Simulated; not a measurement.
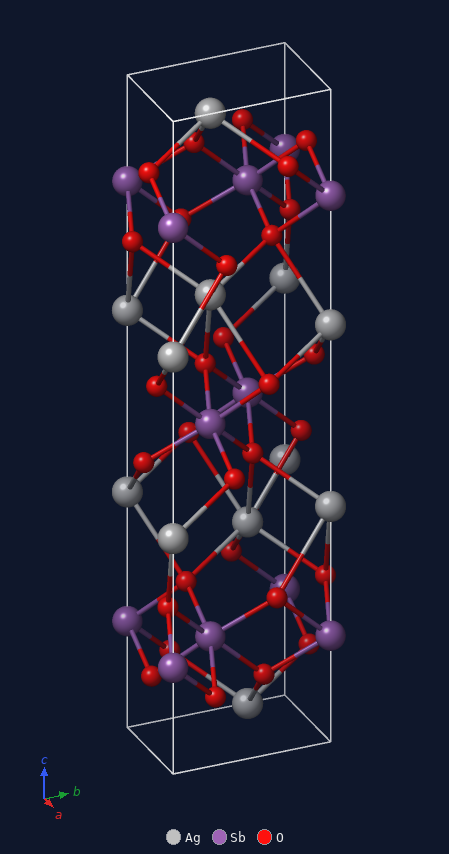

A ball-and-stick picture of a crystal structure, seen slightly off an axis. The outline marks the conventional unit cell.

AgSbO3, space group R-3 (No. 148), a = 5.341 Å, b = 5.341 Å, c = 16.772 Å, α = 90.00°, β = 90.00°, γ = 120.00°. Its origin is a structure type filled with these elements by a generator (whether the compound takes this form wasn't checked). Earlier steps of the study may have refined or changed the cell and positions. It was run through an electronic-structure code as a DFT input.

This one geometry was computed with an electronic-structure code (DFT, plane waves, PAW) at six levels of theory: PBE, HSE06, r2SCANh, r2SCAN, PBE with spin-orbit coupling and PBE0. It was relaxed beforehand with r2SCAN.

Which level gives the highest pressure at this volume, and what does that say about its equilibrium volume?

Answer. Highest: PBE (6.4 GPa) and PBE with spin-orbit coupling (6.4 GPa), which points to the largest equilibrium volume. Lowest, with the smallest volume: r2SCANh (-1.9 GPa). Levels within 0.5 GPa of each other can't be told apart.

How does the band gap change with the level of theory?

Answer. PBE with spin-orbit coupling: a gap of 0.18 eV, indirect; PBE: a gap of 0.23 eV, indirect; r2SCAN: a gap of 0.67 eV, indirect; r2SCANh: a gap of 1.53 eV, indirect; HSE06: a gap of 1.82 eV, indirect; PBE0: a gap of 2.53 eV, indirect.

Collect the results in a table.

Answer.
| level | cutoff (eV) | k-mesh of the run's cell | gap (eV) | pressure (GPa) |
| --- | --- | --- | --- | --- |
| PBE | 420 | 6×6×6 | 0.23 | 6.4 |
| HSE06 | 420 | 4×4×4 | 1.82 | -0.6 |
| r2SCANh | 500 | 4×4×4 | 1.53 | -1.9 |
| r2SCAN | 500 | 6×6×6 | 0.67 | 0.0 |
| PBE with spin-orbit coupling | 420 | 6×6×6 | 0.18 | 6.4 |
| PBE0 | 420 | 4×4×4 | 2.53 | -0.7 |

Gaps are taken on the k-mesh, the band path or extra points of each run.

Timing: 6 timed runs behind this (inputs of 10 atoms) needed 16 s to 7.3 min of wall time each (median 3.8 min), on 4 threads of Arm Neoverse N1. For example: PBE band structure, 16 s; r2SCAN single point, 25 s; HSE06 single point, 5.7 min; PBE0 single point, 5.8 min; r2SCANh single point, 7.3 min. Launch command: `dft run input.yaml --threads 4 --pin off --max-ram 7372MiB --backend cpu --events-out ev --progress --plain --runs-dir out`. The times give a sense of scale, and aren't a controlled comparison. The hosts were shared, and the program was a development build.
